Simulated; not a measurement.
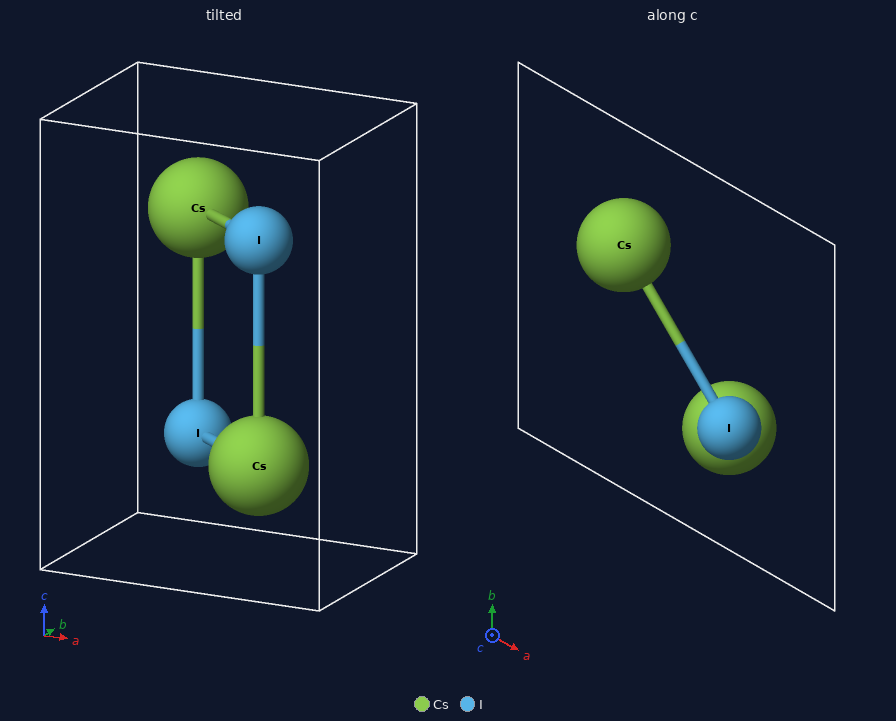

A ball-and-stick rendering, viewed slightly off an axis and along the c axis. The frame is the conventional unit cell; atoms at its boundary are shown with their periodic copies.

CsI, space group P6_3/mmc (No. 194), a = 6.634 Å, b = 6.634 Å, c = 7.728 Å, α = 90.00°, β = 90.00°, γ = 120.00°. Starting structure: a structure type filled with these elements by a generator (whether the compound takes this form wasn't checked). Earlier steps of the study, as a rule a relaxation of our own, may have changed the cell and positions, so they can lie some per cent off the listed ones. It was run through an electronic-structure code as a DFT input.

This one geometry was computed with an electronic-structure code (DFT, plane waves, PAW) at four levels of theory: r2SCAN, LDA, PBE with spin-orbit coupling and PBE. It was relaxed beforehand with r2SCAN.

Question: How does the band gap change with the level of theory?

Answer: LDA: a gap of 3.50 eV, direct; PBE with spin-orbit coupling: a gap of 3.52 eV, direct; PBE: a gap of 3.74 eV, direct; r2SCAN: a gap of 4.31 eV, direct.

Question: Collect the results in a table.

Answer:
| level | cutoff (eV) | k-mesh of the run's cell | gap (eV) | pressure (GPa) |
| --- | --- | --- | --- | --- |
| r2SCAN | 500 | 6×6×4 | 4.31 | 0.0 |
| LDA | 420 | 6×6×4 | 3.50 | -0.9 |
| PBE with spin-orbit coupling | 420 | 6×6×4 | 3.52 | 0.1 |
| PBE | 420 | 6×6×4 | 3.74 | 0.1 |

Gaps are taken on the k-mesh or band path of each run.

Cost: 4 timed runs behind this (inputs of 4 atoms) needed 12 s to 2 min of wall time each, on 2 threads of Arm Neoverse V1. Among them: LDA single point, 12 s; PBE band structure, 30 s; r2SCAN single point, 31 s. Launch command: `dft run input.yaml --threads 2 --pin off --max-ram 2211MiB --backend cpu --events-out ev --progress --plain --runs-dir out`. This isn't a like-for-like benchmark. The hosts were shared with other jobs. The program was a development build.
